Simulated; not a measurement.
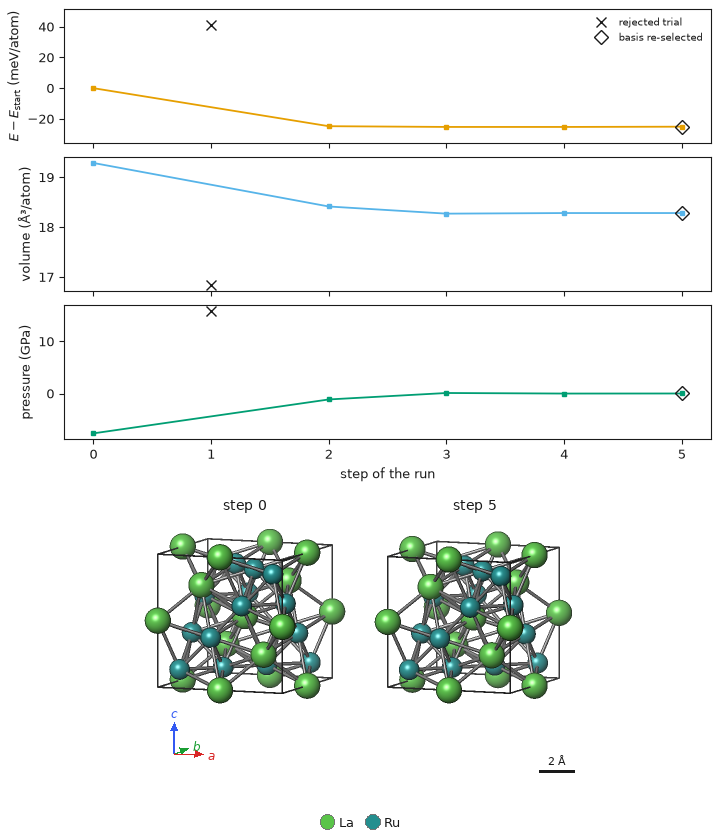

First and last geometry of a relaxation of solid LaRu2 (a generated structure, set up in Fd-3m), with the history of the run. Style: ball-and-stick. Shown: the conventional cell (4 times the calculation's cell), slightly off an axis. Lengths and directions refer to the drawn axes.

Computed with DFT PBEsol, scalar-relativistic, plane waves, PAW; settings changed.

Input file:
```yaml
crystal:
  lattice:
    - [0.0, 3.86780625, 3.86780625]
    - [3.86780625, 0.0, 3.86780625]
    - [3.86780625, 3.86780625, 0.0]
  atoms:
    - { symbol: La, position: [0.75, 0.75, 0.75] }
    - { symbol: La, position: [0.5, 0.5, 0.5] }
    - { symbol: Ru, position: [0.125, 0.125, 0.125] }
    - { symbol: Ru, position: [0.625, 0.125, 0.125] }
    - { symbol: Ru, position: [0.125, 0.625, 0.125] }
    - { symbol: Ru, position: [0.125, 0.125, 0.625] }
basis:
  ecutwfc: 420
  ecutrho_ratio: 8
kpoints:
  mp_grid: { grid: [8, 8, 8] }
hamiltonian:
  xc: pbesol
scf:
  occupations: { method: gaussian, width: 0.05 }
output:
  forces: true
  eigenvalues: true
  stress: true
relax:
  adjacent_minimum: "off"
  f_tol: 0.005
  max_steps: 80
  cell: { stress_tol: 0.05 }
```

Command:
```bash
dft run input.yaml --threads 8 --pin off --max-ram 14336MiB --backend cpu --events-out ev --progress --plain --runs-dir out
```

**Did the run converge, and what did it change?**

It converged. The atoms keep their places relative to the cell (all moves are under 0.005 Å). Cell: a = b = c 7.736 → 7.599 Å (−1.8 %). Volume −5.2 %. Among the contacts that change: La1–La2 3.350 → 3.290 Å, La1–Ru3 3.207 → 3.150 Å, Ru3–Ru4 2.735 → 2.687 Å. The space group stays Fd-3m (No. 227). The energy falls by 25.1 meV per atom in 3 accepted moves (5 points after the start). All forces vanish by symmetry, so only the cell relaxes. The pressure goes from −7.64 to 0.01 GPa. The line search rejected the trial step at point 1 of the run, counted from 0. At 1 point the geometry stayed and the basis and grid were re-selected for the new cell (energy shift of 0.2 meV per atom at most each time). Cost: 10 s on 8 threads of Arm Neoverse V2, on a shared host, peak memory 0.77 GiB.
